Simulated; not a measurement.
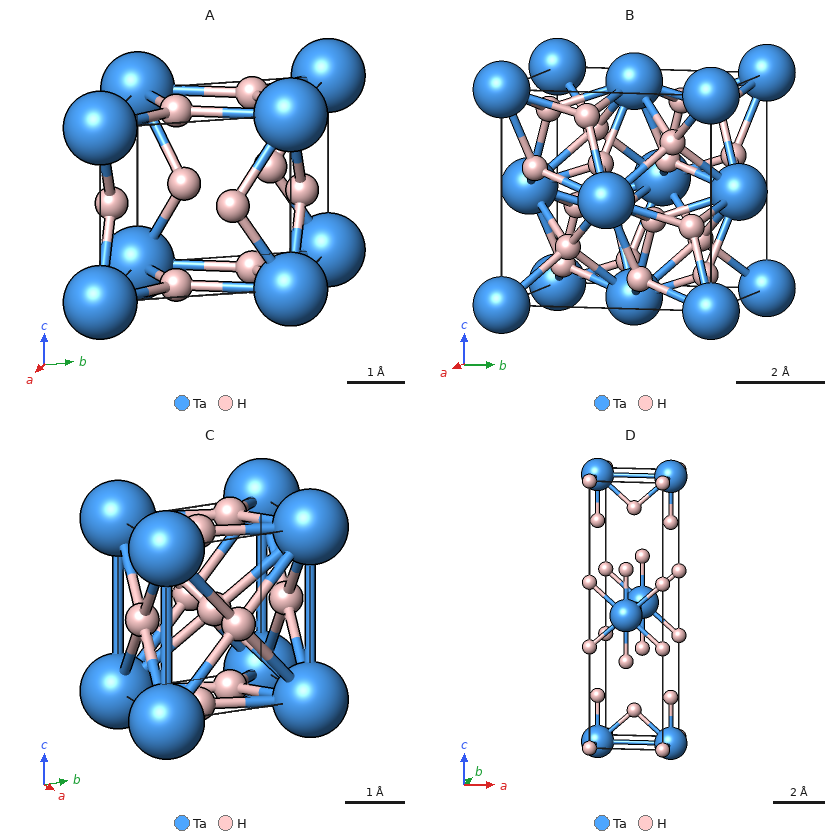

Four structures of TaH₅, each relaxed to rest (conventional cells in solid outline, small ones repeated, each panel with its own scale). Method: DFT PBE, scalar-relativistic, plane waves, PAW, without spin polarisation.

> Name the structure in each panel.

A: 6 atoms a cell on a primitive hexagonal lattice, P-62m; B: 24 atoms a cell on a face-centred cubic lattice, F-43m; C: CaCu₅ type, P6/mmm; D: 12 atoms a cell on a body-centred orthorhombic lattice, Immm.

> Which of these is lowest in energy, and how far above it do the others lie?

A, then B (+260 meV/atom), D (+286 meV/atom) and C (+301 meV/atom), energies at zero smearing.

> Collect the results in a table.

| panel | structure | E − E(lowest) (meV/atom) | volume (Å³/atom) | gap (eV) |
| --- | --- | --- | --- | --- |
| A | P-62m | 0 | 5.7 | metal |
| B | F-43m | 260 | 5.1 | metal |
| D | Immm | 286 | 9.7 | metal |
| C | P6/mmm | 301 | 5.1 | metal |

Some of these may be structure types tried for this composition rather than known phases, and the most stable form need not be among them. Gaps are taken on the k-mesh, the band path or extra points of each run.

Cost: 4 timed runs behind this (PBE cell relaxation; inputs of 6 atoms) took 11 s to 2.8 min of wall time each, on one thread of Arm Neoverse V2 or Intel Xeon Platinum 8559C (Emerald Rapids). The hosts were shared, and the program was a development build.
